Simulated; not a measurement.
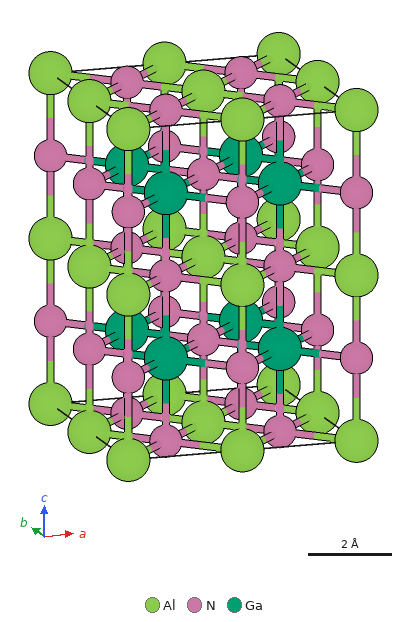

Fig. 1: The starting structure (ball-and-stick view of the cell of the calculation, seen slightly off an axis). Near neighbours in the crystal (not all of them lie inside the picture): Al has 6 N at 2.07 Å; N has 2 Al at 2.07 Å and 4 Ga at 2.07 Å; Ga has 6 N at 2.07 Å; N has 4 Al at 2.07 Å and 2 Ga at 2.07 Å.

## AlGaN2: molecular dynamics (part 1 of 2)

- system: AlGaN2 (P4/mmm, 32 atoms in the cell)
- method: DFT, PBE, plane waves, PAW, no spin polarisation

The structure was built on a prototype by a generator; it need not be a known phase. The geometry comes from this level: r2SCAN. It belongs to a series of runs on one base structure; here: NVT, Nosé–Hoover thermostat at 300 K.

### Input
```yaml
crystal:
  lattice:
    - [5.8451300317, 0.0, 0.0]
    - [0.0, 5.8451300317, 0.0]
    - [0.0, 0.0, 8.2744587813]
  atoms:
    - { symbol: Al, position: [0.0, 0.0, 0.0] }
    - { symbol: "N", position: [0.0, 0.0, 0.25] }
    - { symbol: Ga, position: [0.25, 0.25, 0.25] }
    - { symbol: "N", position: [0.25, 0.25, 0.0] }
    - { symbol: Al, position: [0.0, 0.0, 0.5] }
    - { symbol: "N", position: [0.0, 0.0, 0.75] }
    - { symbol: Ga, position: [0.25, 0.25, 0.75] }
    - { symbol: "N", position: [0.25, 0.25, 0.5] }
    - { symbol: Al, position: [0.0, 0.5, 0.0] }
    - { symbol: "N", position: [0.0, 0.5, 0.25] }
    - { symbol: Ga, position: [0.25, 0.75, 0.25] }
    - { symbol: "N", position: [0.25, 0.75, 0.0] }
    - { symbol: Al, position: [0.0, 0.5, 0.5] }
    - { symbol: "N", position: [0.0, 0.5, 0.75] }
    - { symbol: Ga, position: [0.25, 0.75, 0.75] }
    - { symbol: "N", position: [0.25, 0.75, 0.5] }
    - { symbol: Al, position: [0.5, 0.0, 0.0] }
    - { symbol: "N", position: [0.5, 0.0, 0.25] }
    - { symbol: Ga, position: [0.75, 0.25, 0.25] }
    - { symbol: "N", position: [0.75, 0.25, 0.0] }
    - { symbol: Al, position: [0.5, 0.0, 0.5] }
    - { symbol: "N", position: [0.5, 0.0, 0.75] }
    - { symbol: Ga, position: [0.75, 0.25, 0.75] }
    - { symbol: "N", position: [0.75, 0.25, 0.5] }
    - { symbol: Al, position: [0.5, 0.5, 0.0] }
    - { symbol: "N", position: [0.5, 0.5, 0.25] }
    - { symbol: Ga, position: [0.75, 0.75, 0.25] }
    - { symbol: "N", position: [0.75, 0.75, 0.0] }
    - { symbol: Al, position: [0.5, 0.5, 0.5] }
    - { symbol: "N", position: [0.5, 0.5, 0.75] }
    - { symbol: Ga, position: [0.75, 0.75, 0.75] }
    - { symbol: "N", position: [0.75, 0.75, 0.5] }
kpoints:
  mp_grid: { grid: [2, 2, 2] }
hamiltonian:
  xc: pbe
scf:
  occupations: { method: fermi_dirac, width: 0.026 }
md:
  ensemble: nvt_nose_hoover
  temperature: 300
  timestep: 1.5
  n_steps: 20
  initial_velocities: maxwell_boltzmann
  seed: 2572
```

Run on 4 threads of Arm Neoverse N1, 98 GiB of memory available, shared host.

Run as:
```bash
dft run input.yaml --threads 4 --pin off --max-ram 3686MiB --backend cpu --events-out ev --progress --plain --runs-dir out
```

### Output
```
Warning: md: disabling space-group detection — thermal motion breaks the input geometry's symmetry, so no spatial operation reduces the k-mesh or symmetrises the density; time reversal is kept, so that k and −k are solved as one point where they differ and the mesh holds both, and exact exchange and, on two spinor components, a DFT+U term hold to it where the run has them: on two components no moment then forms, and a state that bears one, which a typed moment (crystal.atoms[].spin; refused beside efield: under a hybrid functional) reaches, can lie lower, under hf by electronvolts; crystal.symmetry.detect: false (a key that needs symmetry detection or time reversal refuses this as the deck is read) with time_reversal: false beside it drops time reversal too
Engine: dft, aarch64-unknown-linux-gnu
Pseudopotentials: kind: paw
Pseudopotential: Al, paw, valence charge 3, recommended cutoff 420 eV (normal), Al.paw
Pseudopotential: N, paw, valence charge 5, recommended cutoff 420 eV (normal), N.paw
Pseudopotential: Ga, paw, valence charge 13, recommended cutoff 420 eV (normal), Ga.paw
Functional definition: PBE
  parameter kappa = 0.804
  parameter beta = 0.06672455060314922
  exchange = pbe_x(kappa = kappa, mu = beta*pi^2/3)
  correlation = pbe_c(beta = beta)
Crystal: 32 atoms, lattice volume = 282.701 Å³
Basis set: ecut = 420 eV, 5511 PW (Γ), exchange–correlation on 80×80×120 points (8 copies of the dense FFT grid, shifted against one another)
Bands: 136, of which v1, the nominal top of the filled ones, is band 104 counted from 1 (103 counted from 0)
Symmetry: 1 space group operations
k-points: 8
Non-local potential: Al, projectors of the file, l = 0: 2, l = 1: 2, l = 2: 1
Non-local potential: N, projectors of the file, l = 0: 2, l = 1: 2, l = 2: 1
Non-local potential: Ga, projectors of the file, l = 0: 2, l = 1: 2, l = 2: 3, l = 3: 1
PAW form: soft (Blöchl's): semilocal exchange-correlation on the pseudo side does not see the compensation charge
PAW one-centre angular grid: Al, 110 points (default); XC on 64 Gauss nodes
PAW one-centre angular grid: N, 110 points (default); XC on 64 Gauss nodes
PAW one-centre angular grid: Ga, 590 points (default); XC on 64 Gauss nodes
Initial density: superposition of atomic densities (neutral atoms: chi_scale 0, normalization atom), corrected by the library's trained network
Initial wavefunctions: pseudopotential atomic-orbital guess
Functional: x = pbe(κ = 0.804, μ = 0.2195149727645171), c = pbe(β = 0.06672455060314922)
SCF iter   1: F=—  HF=-40725.010044 eV  |F-HF|=—  |Δ(HF+E_count)|=         —  Δρ=3.02e-3  dr2=1.55e-2  ethr=1.77e-3  ⟨swp⟩=5.9  Hψ=4017  notcnv=0  defer=66
preconditioner: auto → Resta (q_TF=auto, 2.592 Å⁻¹)  ε∞=4.6  [insulator: Δε(μ)=1.173 eV  Ē_g=16.700 eV  σ=0.026 eV  W_gap=1.00  n_scr=90 (ndim 8)  ℏωp=31.9 eV  f_vac=0.000  D(μ)=0.00/eV (n_scr^D=0)  ε∞_Penn≈4.6]
SCF iter   2: F=—  HF=-40725.006232 eV  |F-HF|=—  |Δ(HF+E_count)|=   3.81e-3  Δρ=1.59e-3  dr2=3.07e-3  ethr=7.45e-6  ⟨swp⟩=2.0  Hψ=2061  notcnv=0  defer=146
SCF iter   3: F=—  HF=-40725.006620 eV  |F-HF|=—  |Δ(HF+E_count)|=   3.88e-4  Δρ=4.97e-4  dr2=5.06e-4  ethr=1.48e-6  ⟨swp⟩=2.1  Hψ=1712  notcnv=0  defer=146
SCF iter   4: F=—  HF=-40725.006602 eV  |F-HF|=—  |Δ(HF+E_count)|=   1.77e-5  Δρ=9.94e-5  dr2=1.57e-5  ethr=2.43e-7  ⟨swp⟩=2.1  Hψ=1417  notcnv=0  defer=146
SCF iter   5: F=—  HF=-40725.007806 eV  |F-HF|=—  |Δ(HF+E_count)|=   1.20e-3  Δρ=3.42e-5  dr2=1.76e-6  ethr=7.56e-9  ⟨swp⟩=2.0  Hψ=1710  notcnv=0  defer=146
SCF iter   6: F=—  HF=-40725.007806 eV  |F-HF|=—  |Δ(HF+E_count)|=   6.84e-7  Δρ=7.28e-6  dr2=1.28e-7  ethr=8.47e-10  ⟨swp⟩=2.0  Hψ=1569  notcnv=0  defer=146
SCF iter   7: F=-40725.007806 eV  HF=-40725.007806 eV  |F-HF|=7.76e-9  |Δ(HF+E_count)|=   4.35e-8  Δρ=2.97e-6  dr2=1.35e-8  ethr=1.54e-11  ⟨swp⟩=4.1  Hψ=3583  notcnv=0
SCF 1 converged in 7 iterations: F = -40725.007806 eV  dr2 = 1.35e-8
  greatest PAW one-centre occupation: 0.997 electrons in one spin orbital (limit 2), on the Ga atom at site 2 (counted from 0), in its partial waves of l = 2
md step     0: t =     0.00 fs  T =   300.0 K  F+E_penalty+E_count = -40725.00780613 eV  E_kin = 1.202118 eV  conserved = -40723.80568814 eV  (7 SCF iters)
Initial density: handed on by an earlier stage of this run
Initial wavefunctions: those handed on with the density
iter 1 solved again at ethr=5.72e-6 eV; its pass at ethr=3.10e-3 eV (dr2=1.19e-2 eV) is discarded
SCF iter   1: F=—  HF=-40724.996266 eV  |F-HF|=—  |Δ(HF+E_count)|=         —  Δρ=2.05e-3  dr2=1.22e-2  ethr=5.72e-6  ⟨swp⟩=10.4  Hψ=6986  notcnv=0  defer=29
preconditioner: auto → Resta (q_TF=auto, 2.592 Å⁻¹)  ε∞=4.7  [insulator: Δε(μ)=1.160 eV  Ē_g=16.618 eV  σ=0.026 eV  W_gap=1.00  n_scr=90 (ndim 8)  ℏωp=31.9 eV  f_vac=0.000  D(μ)=0.00/eV (n_scr^D=0)  ε∞_Penn≈4.7]
SCF iter   2: F=—  HF=-40724.993091 eV  |F-HF|=—  |Δ(HF+E_count)|=   3.17e-3  Δρ=1.03e-3  dr2=3.01e-3  ethr=5.72e-6  ⟨swp⟩=2.2  Hψ=1383  notcnv=0  defer=29
SCF iter   3: F=—  HF=-40724.992180 eV  |F-HF|=—  |Δ(HF+E_count)|=   9.12e-4  Δρ=2.77e-4  dr2=1.93e-4  ethr=1.45e-6  ⟨swp⟩=2.6  Hψ=1831  notcnv=0  defer=29
SCF iter   4: F=—  HF=-40724.992146 eV  |F-HF|=—  |Δ(HF+E_count)|=   3.39e-5  Δρ=8.54e-5  dr2=1.64e-5  ethr=9.28e-8  ⟨swp⟩=2.0  Hψ=1615  notcnv=0  defer=29
SCF iter   5: F=—  HF=-40724.993339 eV  |F-HF|=—  |Δ(HF+E_count)|=   1.19e-3  Δρ=2.26e-5  dr2=1.40e-6  ethr=7.90e-9  ⟨swp⟩=2.0  Hψ=1818  notcnv=0  defer=29
SCF iter   6: F=—  HF=-40724.993339 eV  |F-HF|=—  |Δ(HF+E_count)|=   3.95e-7  Δρ=7.25e-6  dr2=1.16e-7  ethr=6.72e-10  ⟨swp⟩=2.0  Hψ=1792  notcnv=0  defer=29
SCF iter   7: F=-40724.993339 eV  HF=-40724.993339 eV  |F-HF|=9.76e-9  |Δ(HF+E_count)|=   2.05e-8  Δρ=2.15e-6  dr2=1.30e-8  ethr=1.54e-11  ⟨swp⟩=4.1  Hψ=3648  notcnv=0
SCF 2 converged in 7 iterations: F = -40724.993339 eV  dr2 = 1.30e-8
  greatest PAW one-centre occupation: 0.997 electrons in one spin orbital (limit 2), on the Ga atom at site 22 (counted from 0), in its partial waves of l = 2
md step     1: t =     1.50 fs  T =   296.4 K  F+E_penalty+E_count = -40724.99333899 eV  E_kin = 1.187707 eV  conserved = -40723.80563300 eV  (7 SCF iters)
[... from here on the SCF iterations and repeated set-up lines of each step are left out, up to the last step ...]
SCF 3 converged in 7 iterations: F = -40724.950913 eV  dr2 = 1.22e-8
md step     2: t =     3.00 fs  T =   285.9 K  F+E_penalty+E_count = -40724.95091331 eV  E_kin = 1.145474 eV  conserved = -40723.80544819 eV  (7 SCF iters)
SCF 4 converged in 7 iterations: F = -40724.883534 eV  dr2 = 1.10e-8
md step     3: t =     4.50 fs  T =   269.1 K  F+E_penalty+E_count = -40724.88353380 eV  E_kin = 1.078428 eV  conserved = -40723.80514832 eV  (7 SCF iters)
SCF 5 converged in 7 iterations: F = -40724.796055 eV  dr2 = 9.95e-9
md step     4: t =     6.00 fs  T =   247.4 K  F+E_penalty+E_count = -40724.79605527 eV  E_kin = 0.991419 eV  conserved = -40723.80475710 eV  (7 SCF iters)
SCF 6 converged in 4 iterations: F = -40724.694789 eV  dr2 = 5.13e-9
md step     5: t =     7.50 fs  T =   222.3 K  F+E_penalty+E_count = -40724.69478860 eV  E_kin = 0.890748 eV  conserved = -40723.80430795 eV  (4 SCF iters)
SCF 7 converged in 3 iterations: F = -40724.586959 eV  dr2 = 1.80e-8
md step     6: t =     9.00 fs  T =   195.6 K  F+E_penalty+E_count = -40724.58695870 eV  E_kin = 0.783612 eV  conserved = -40723.80384175 eV  (3 SCF iters)
SCF 8 converged in 3 iterations: F = -40724.480052 eV  dr2 = 1.44e-8
md step     7: t =    10.50 fs  T =   169.1 K  F+E_penalty+E_count = -40724.48005232 eV  E_kin = 0.677457 eV  conserved = -40723.80340217 eV  (3 SCF iters)
SCF 9 converged in 2 iterations: F = -40724.381114 eV  dr2 = 1.69e-8
md step     8: t =    12.00 fs  T =   144.6 K  F+E_penalty+E_count = -40724.38111432 eV  E_kin = 0.579282 eV  conserved = -40723.80303141 eV  (2 SCF iters)
SCF 10 converged in 3 iterations: F = -40724.296071 eV  dr2 = 1.46e-8
md step     9: t =    13.50 fs  T =   123.5 K  F+E_penalty+E_count = -40724.29607118 eV  E_kin = 0.494964 eV  conserved = -40723.80276573 eV  (3 SCF iters)
SCF 11 converged in 6 iterations: F = -40724.229172 eV  dr2 = 2.07e-8
md step    10: t =    15.00 fs  T =   107.0 K  F+E_penalty+E_count = -40724.22917161 eV  E_kin = 0.428722 eV  conserved = -40723.80262680 eV  (6 SCF iters)
SCF 12 converged in 3 iterations: F = -40724.182628 eV  dr2 = 2.04e-8
md step    11: t =    16.50 fs  T =    95.5 K  F+E_penalty+E_count = -40724.18262784 eV  E_kin = 0.382757 eV  conserved = -40723.80262197 eV  (3 SCF iters)
SCF 13 converged in 3 iterations: F = -40724.156519 eV  dr2 = 1.14e-8
md step    12: t =    18.00 fs  T =    89.1 K  F+E_penalty+E_count = -40724.15651914 eV  E_kin = 0.357166 eV  conserved = -40723.80274259 eV  (3 SCF iters)
SCF 14 converged in 3 iterations: F = -40724.148969 eV  dr2 = 1.29e-8
md step    13: t =    19.50 fs  T =    87.4 K  F+E_penalty+E_count = -40724.14896870 eV  E_kin = 0.350122 eV  conserved = -40723.80296027 eV  (3 SCF iters)
SCF 15 converged in 3 iterations: F = -40724.156563 eV  dr2 = 8.95e-9
md step    14: t =    21.00 fs  T =    89.4 K  F+E_penalty+E_count = -40724.15656313 eV  E_kin = 0.358281 eV  conserved = -40723.80323627 eV  (3 SCF iters)
SCF 16 converged in 3 iterations: F = -40724.174938 eV  dr2 = 6.17e-9
md step    15: t =    22.50 fs  T =    94.2 K  F+E_penalty+E_count = -40724.17493795 eV  E_kin = 0.377355 eV  conserved = -40723.80352969 eV  (3 SCF iters)
SCF 17 converged in 3 iterations: F = -40724.199424 eV  dr2 = 5.93e-9
md step    16: t =    24.00 fs  T =   100.5 K  F+E_penalty+E_count = -40724.19942448 eV  E_kin = 0.402745 eV  conserved = -40723.80380207 eV  (3 SCF iters)
SCF 18 converged in 2 iterations: F = -40724.225656 eV  dr2 = 1.36e-8
md step    17: t =    25.50 fs  T =   107.3 K  F+E_penalty+E_count = -40724.22565568 eV  E_kin = 0.430138 eV  conserved = -40723.80402315 eV  (2 SCF iters)
SCF 19 converged in 3 iterations: F = -40724.250047 eV  dr2 = 6.39e-9
md step    18: t =    27.00 fs  T =   113.8 K  F+E_penalty+E_count = -40724.25004671 eV  E_kin = 0.455983 eV  conserved = -40723.80417389 eV  (3 SCF iters)
SCF 20 converged in 2 iterations: F = -40724.270098 eV  dr2 = 2.15e-8
md step    19: t =    28.50 fs  T =   119.2 K  F+E_penalty+E_count = -40724.27009804 eV  E_kin = 0.477785 eV  conserved = -40723.80424806 eV  (2 SCF iters)
iter 1 solved again at ethr=3.29e-6 eV; its pass at ethr=3.10e-3 eV (dr2=6.84e-3 eV) is discarded
SCF iter   1: F=—  HF=-40724.286640 eV  |F-HF|=—  |Δ(HF+E_count)|=         —  Δρ=1.36e-3  dr2=6.77e-3  ethr=3.29e-6  ⟨swp⟩=6.8  Hψ=5167  notcnv=0  defer=14
preconditioner: auto → Resta (q_TF=auto, 2.592 Å⁻¹)  ε∞=4.7  [insulator: Δε(μ)=1.259 eV  Ē_g=16.575 eV  σ=0.026 eV  W_gap=1.00  n_scr=90 (ndim 8)  ℏωp=31.9 eV  f_vac=0.000  D(μ)=0.00/eV (n_scr^D=0)  ε∞_Penn≈4.7]
SCF iter   2: F=—  HF=-40724.284846 eV  |F-HF|=—  |Δ(HF+E_count)|=   1.79e-3  Δρ=7.04e-4  dr2=1.76e-3  ethr=3.25e-6  ⟨swp⟩=1.9  Hψ=1289  notcnv=0  defer=8
SCF iter   3: F=—  HF=-40724.284274 eV  |F-HF|=—  |Δ(HF+E_count)|=   5.73e-4  Δρ=1.89e-4  dr2=8.93e-5  ethr=8.44e-7  ⟨swp⟩=2.4  Hψ=1461  notcnv=0  defer=4
SCF iter   4: F=—  HF=-40724.284637 eV  |F-HF|=—  |Δ(HF+E_count)|=   3.63e-4  Δρ=5.85e-5  dr2=7.77e-6  ethr=4.29e-8  ⟨swp⟩=2.0  Hψ=1805  notcnv=0  defer=3
SCF iter   5: F=—  HF=-40724.284505 eV  |F-HF|=—  |Δ(HF+E_count)|=   1.32e-4  Δρ=1.36e-5  dr2=5.07e-7  ethr=3.74e-9  ⟨swp⟩=2.1  Hψ=1742  notcnv=0  defer=3
SCF iter   6: F=—  HF=-40724.284505 eV  |F-HF|=—  |Δ(HF+E_count)|=   1.74e-7  Δρ=4.81e-6  dr2=5.16e-8  ethr=2.44e-10  ⟨swp⟩=2.0  Hψ=1851  notcnv=0  defer=3
SCF iter   7: F=-40724.284505 eV  HF=-40724.284505 eV  |F-HF|=3.57e-9  |Δ(HF+E_count)|=   5.95e-9  Δρ=1.61e-6  dr2=7.93e-9  ethr=1.54e-11  ⟨swp⟩=4.0  Hψ=3514  notcnv=0
SCF 21 converged in 7 iterations: F = -40724.284505 eV  dr2 = 7.93e-9
md step    20: t =    30.00 fs  T =   123.3 K  F+E_penalty+E_count = -40724.28450495 eV  E_kin = 0.494228 eV  conserved = -40723.80425002 eV  (7 SCF iters)
```

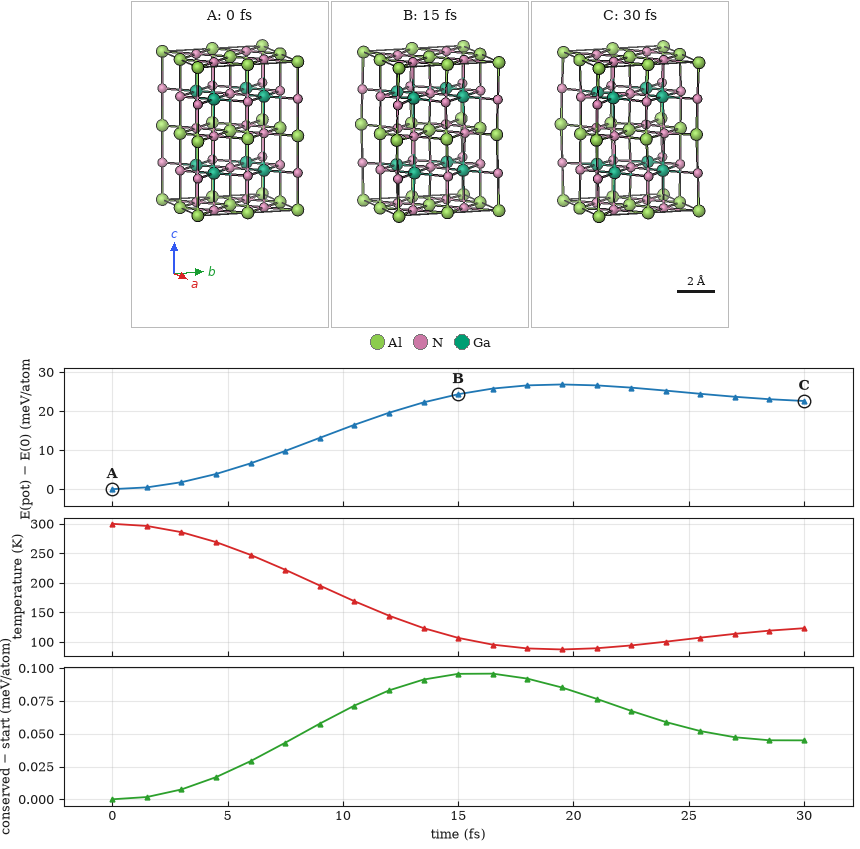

Fig. 2: Frames of the molecular dynamics (ball-and-stick, simulation cell, seen slightly off an axis) above the curves, on which the letters mark them. The trajectory kept here has 21 frames over 30 fs. The temperature starts at 300 K, ranges from 87 to 300 K and averages 102 K over the second half. The potential energy ends 22.6 meV/atom above its first value. The conserved quantity stays within 0.096 meV/atom. With the common drift removed, the root-mean-square displacement is 0.07 Å, and Ga31 has moved furthest (0.12 Å).

Time and hardware: the PBE dynamics run behind this (32 atoms in its input) took 2 min (wall time) on 4 threads of Arm Neoverse N1. The machine was shared with other jobs. The program was a development build.
